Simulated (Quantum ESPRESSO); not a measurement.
## Energy of CaO along an even scaling of the cell

System: CaO (2 atoms in the cell).
Method: Kohn-Sham DFT of a periodic cell, BLYP with D3(BJ), JTH 2.0 PBE, no spin polarisation (Quantum ESPRESSO 7.5).

The 7 runs differ only in the geometry, by an even scaling of the cell at fixed fractional positions. The structure was made by swapping elements on the sites of another compound; it need not be a known phase.

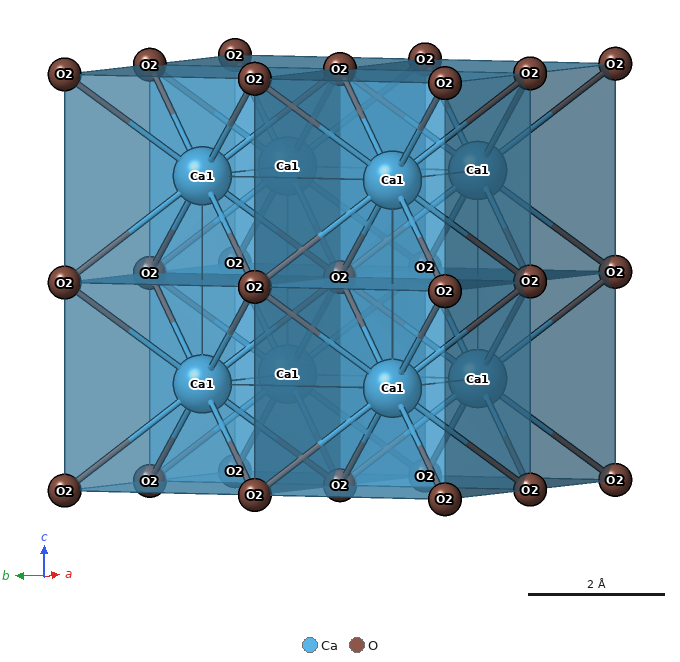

Figure 1. The structure of run 4 (polyhedral view of the cell of the calculation, seen at an oblique angle; polyhedra are completed across the faces of the cell; atoms are numbered from 1 in the order of the input). An atom can appear more than once, as a periodic image.

### Input of run 4
```
&CONTROL
  calculation = 'scf'
  prefix = 'pwscf'
  outdir = './tmp'
  pseudo_dir = './pseudo'
  tprnfor = .true.
  tstress = .true.
  disk_io = 'nowf'
/
&SYSTEM
  ibrav = 0
  nat = 2
  ntyp = 2
  ecutwfc = 36
  ecutrho = 216
  nbnd = 15
  input_dft = 'blyp'
  occupations = 'smearing'
  smearing = 'mp'
  degauss = 0.00999582
  vdw_corr = 'grimme-d3'
  dftd3_version = 4
  tot_charge = -1
/
&ELECTRONS
  conv_thr = 4d-10
  electron_maxstep = 120
  mixing_beta = 0.5
  mixing_mode = 'local-TF'
/
ATOMIC_SPECIES
Ca    40.0780 Ca.GGA_PBE-JTH.UPF
O     15.9990 O.GGA_PBE-JTH.UPF
CELL_PARAMETERS angstrom
   3.0764151800    0.0000000000    0.0000000000
   0.0000000000    3.0764151800    0.0000000000
   0.0000000000    0.0000000000    3.0764151800
ATOMIC_POSITIONS crystal
Ca     0.0000000000    0.0000000000    0.0000000000
O      0.5000000000    0.5000000000    0.5000000000
K_POINTS automatic
9 9 9 0 0 0
```

Command:
```bash
OMP_NUM_THREADS=1 pw.x -in pw.in > pw.out
```

Run 2 differs from it as follows:
```diff
-   3.0764151800    0.0000000000    0.0000000000
-   0.0000000000    3.0764151800    0.0000000000
-   0.0000000000    0.0000000000    3.0764151800
+   3.0348369050    0.0000000000    0.0000000000
+   0.0000000000    3.0348369050    0.0000000000
+   0.0000000000    0.0000000000    3.0348369050
```

### Results, with one run withheld

```tsv
run	volume per atom (Å³)	free energy per atom, from the lowest run given (meV)	pressure (GPa)
1	13.685	624.26	65.85
2	13.976	?	?
3	14.267	392.98	58.41
4	14.558	286.42	55.44
5	14.849	185.40	52.14
6	15.140	90.21	49.39
7	15.432	0.00	46.74
```

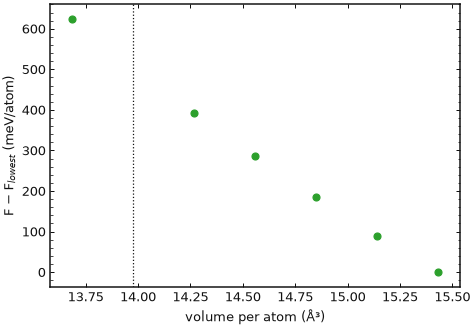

Figure 2. Free energy per atom of the runs given; the dotted line marks run 2.

Estimate the energy of run 2 from the others.

A cubic polynomial in V^(−2/3) (the Birch–Murnaghan form), fitted to the 6 runs given, misses them by at most 0.07 meV per atom. With x = V^(−2/3) − 0.16713 Å⁻², it reads F = 258.8 + 46135 x + 2.3826e+05 x² − 3.6835e+06 x³ (meV per atom). At run 2 it gives 505.60 meV per atom, and the run itself gives 505.09. The slope of the fit gives a pressure −dF/dV of 63.65 GPa there, and the run prints 61.67 GPa. The two needn't agree exactly: the fit is approximate, and the printed stress carries an error of its own. The fit has no minimum inside this range. The fit misses that run by 0.51 meV per atom.

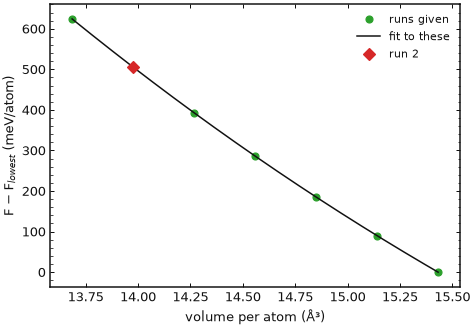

Figure 3. The fit and the withheld run.

### Some lines of the output (run 2)
```
[...]
     unit-cell volume          =     188.6265 (a.u.)^3
     total energy              =    -175.15103459 Ry
     total energy              =    -175.13232690 Ry
     total energy              =    -175.13811835 Ry
     total energy              =    -175.13870992 Ry
     total energy              =    -175.13877397 Ry
     total energy              =    -175.13877753 Ry
     total energy              =    -175.13877799 Ry
     total energy              =    -175.13877796 Ry
     the Fermi energy is    13.2344 ev
!    total energy              =    -175.13877798 Ry
     The total energy is F=E-TS. E is the sum of the following terms:
     Computing stress (Cartesian axis) and pressure
          total   stress  (Ry/bohr**3)                   (kbar)     P=      616.70
```

Notes: Settings noted for this run: mixing_mode set to local-TF; tot_charge set to -1.0. Further notes kept with the run: potentials made for another functional. Points of doubt noted for this run: potentials made for another functional. The cell is charged and computed with a neutralising background, so its energy and pressure depend on the cell and aren't those of a real crystal. The cell holds an odd number of electrons but the run has no spin polarisation.

Run times: 7 timed runs behind this (BLYP+D3(BJ) single point; inputs of 2 atoms) took 4.7 to 5.4 s of wall time each (median 5 s), on one thread of AMD EPYC 9R45 (Zen 5). The hosts were shared, so the times are rough.
